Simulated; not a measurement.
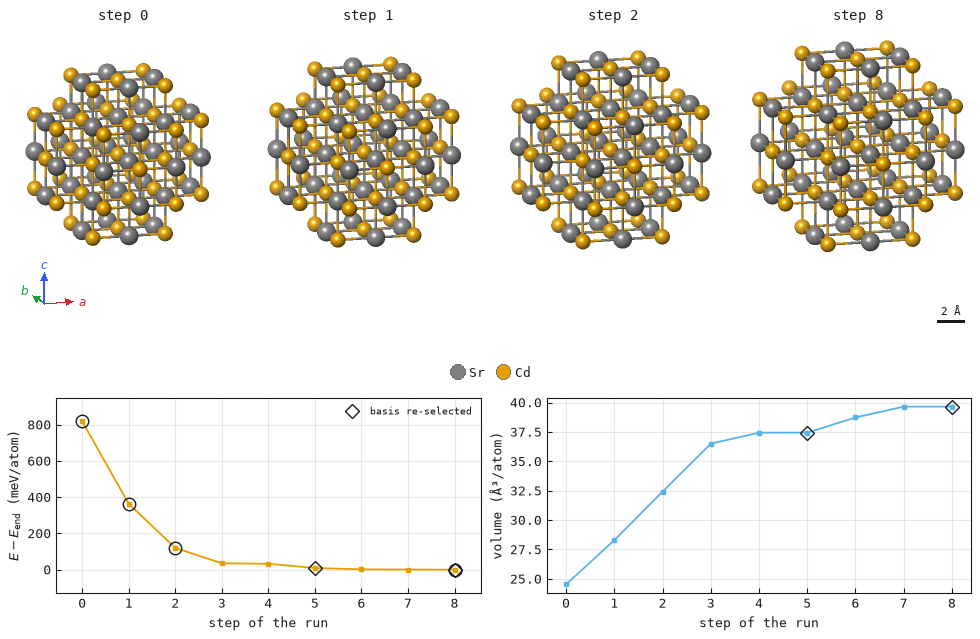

Frames of a relaxation of crystalline SrCd (a generated structure, set up in Fm-3m) (coarse preliminary run), marked on the history of the run. The picture is a ball-and-stick view of the conventional cell (4 times the calculation's cell), seen slightly off an axis. Lengths and directions refer to the drawn axes.

Computed with DFT PBE, scalar-relativistic, plane waves, PAW. Settings: plane-wave cutoff 420 eV; k-point mesh 6 × 6 × 6; occupations gaussian; smearing width 0.1 eV; no spin polarisation; cell and atoms relaxed; force threshold 0.04 eV/Å; at most 70 steps.

**Describe the path.**

Over 6 accepted moves (8 points after the start) the energy falls by 818 meV per atom. All forces vanish by symmetry, so only the cell relaxes. The pressure goes from 26.30 to 0.03 GPa. The SCF was repeated twice at an unchanged geometry on a basis and grid sized afresh for the cell, which shifted the energy by 23.4 meV per atom at most. No atom moves by more than 0.005 Å relative to the cell. Cell: a = b = c 5.811 → 6.820 Å (+17.4 %). Volume +61.7 %. Some distances before and after: Cd–Sr 2.905 → 3.410 Å. The space group stays Fm-3m (No. 225). Cost: 12 s on 1 thread of Arm Neoverse V1, with other jobs on the host, peak memory 0.33 GiB. From step 0 to 1: volume +15.3 %, energy −455 meV per atom. From step 1 to 2: volume +14.6 %, energy −244 meV per atom. From step 2 to 8: volume +22.3 %, energy −119 meV per atom.

```
step  E − E(0), meV/atom  pressure, GPa  volume, Å³/atom                      note
   0                0.00          26.30           24.527                          
   1             -454.52          13.70           28.291                          
   2             -698.26           5.95           32.423                          
   3             -782.78           0.99           36.497                          
   4             -785.55           0.00           37.435                          
   5             -808.92           1.31           37.435  same geometry, new basis
   6             -816.06           0.52           38.726                          
   7             -817.51           0.03           39.650                          
   8             -817.75           0.03           39.650  same geometry, new basis
```
